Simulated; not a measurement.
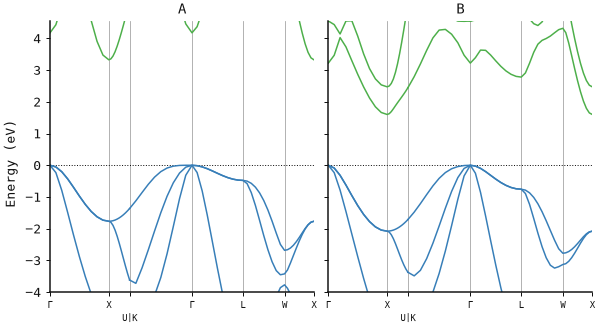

Band structures of two compounds with space group F-43m and 2 atoms in the cell that differ in one element, each in its own cell. Zero is the valence-band top, or the Fermi level for a metal. DFT, PBE, plane waves, PAW, no spin polarisation.

> Which panel is which compound? They are AlN and AlP.

A is AlN; B is AlP. Gaps along the path: AlN 3.33 eV (indirect), at 10.4 Å³ per atom; AlP 1.60 eV (indirect), at 20.6 Å³ per atom. Going from N to the heavier P narrows the gap by 1.72 eV.

Timing: of two timed runs behind this (PBE band structure; inputs of 2 atoms), the shorter took 1 s of wall time and the longer 1.3 s, on 2 threads (processor not recorded). The program was a development build.
